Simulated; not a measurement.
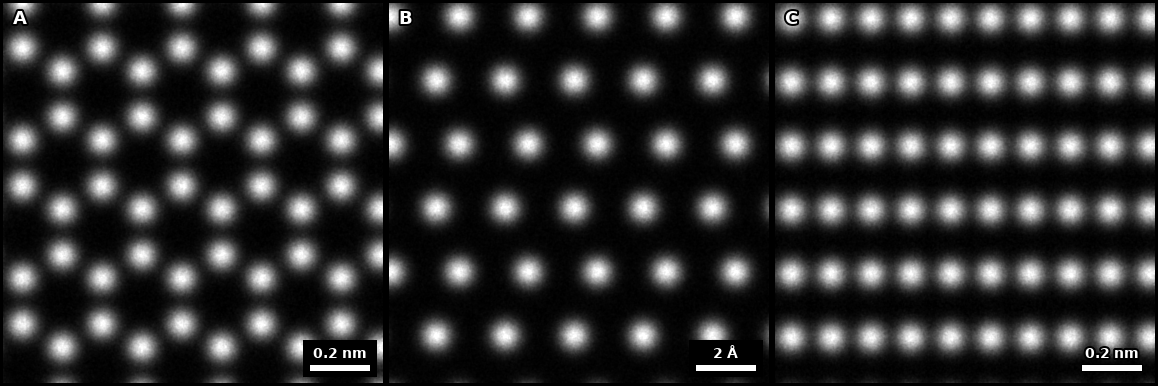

Three views of Ir (P6_3/mmc, No. 194) along different zone axes. Simulation: incoherent imaging, intensity Z^1.6 per atom, probe width 0.76 Å, thin sample. The probe carries 15 % of its weight in a tail 2.5 times as wide. Shot noise was added. Structure used: the end point of a relaxation at fixed volume with the program, DFT HSE06, scalar-relativistic, plane waves, PAW; the starting structure was generated, so it need not be a known form of this composition.

```cif
data_structure
_symmetry_space_group_name_H-M 'P6_3/mmc'
_symmetry_Int_Tables_number 194
_cell_length_a 2.7263
_cell_length_b 2.7263
_cell_length_c 4.3666
_cell_angle_alpha 90.000
_cell_angle_beta 90.000
_cell_angle_gamma 120.000
_cell_volume 28.11
loop_
_atom_site_label
_atom_site_type_symbol
_atom_site_symmetry_multiplicity
_atom_site_Wyckoff_symbol
_atom_site_fract_x
_atom_site_fract_y
_atom_site_fract_z
_atom_site_occupancy
Ir1 Ir 2 d 0.33333 0.66667 0.75000 1
```

Match the panels to the zone axes [001], [100] and [210].

A is [001]: projected cell 2.73 × 2.73 Å, 120°, plane group p6mm. B is [100]: projected cell 2.36 × 4.37 Å, 90°, plane group p2mg. C is [210]: projected cell 1.36 × 2.18 Å, 90°, plane group p2mm.

Run time: the HSE06 fixed-volume relaxation behind this (2 atoms in its input) took 28 s of wall time on 4 threads (processor not recorded). The program was a development build.
